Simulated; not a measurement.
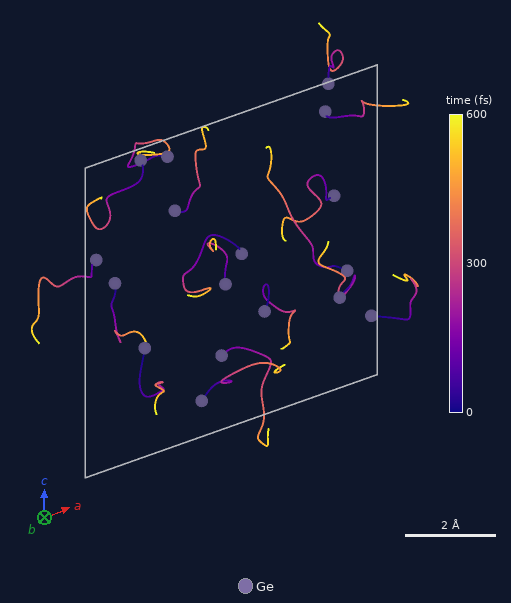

A Born-Oppenheimer molecular dynamics run of Ge with an interstitial Ge (17 atoms in the cell), 600 fs long. It starts from the last geometry of an earlier run, with fresh velocities. Lines trace each atom's path, coloured by time; spheres stand at the starting positions. Seen along the b axis in the reduced simulation cell.

These are results of DFT PBEsol, scalar-relativistic, plane waves, PAW, not measurements. Run with plane-wave cutoff 420 eV; k-point mesh 2 × 2 × 2; Fermi-Dirac smearing 0.15 eV; low-accuracy preset; constant energy (NVE); velocities drawn for 1680 K; time step 3 fs.

### Describe the motion.

In the second half of the run the atoms are, in the root-mean-square, this far from where they began (common drift taken out): Ge 1.61 Å. That is a large part of the typical shortest distance between atoms in the first frame, about 2.5 Å and still growing: the atoms leave their places as in a liquid. Over the second half the temperature averages 1555 K (spread ±156 K). The potential energy in the second half lies on average 15.2 meV per atom above the first frame. The self-consistency threshold is loose, so the forces are noisy.

Limits of the set-up: the k-point mesh may be coarse for a cell with partly filled bands; the program's low-accuracy preset was used; the periodic images lie only 8.0 Å apart, so the values are limited by the cell's size.

The run took 20 min on 2 threads of Arm Neoverse V2, with other jobs on the host, peak memory 1.2 GiB.
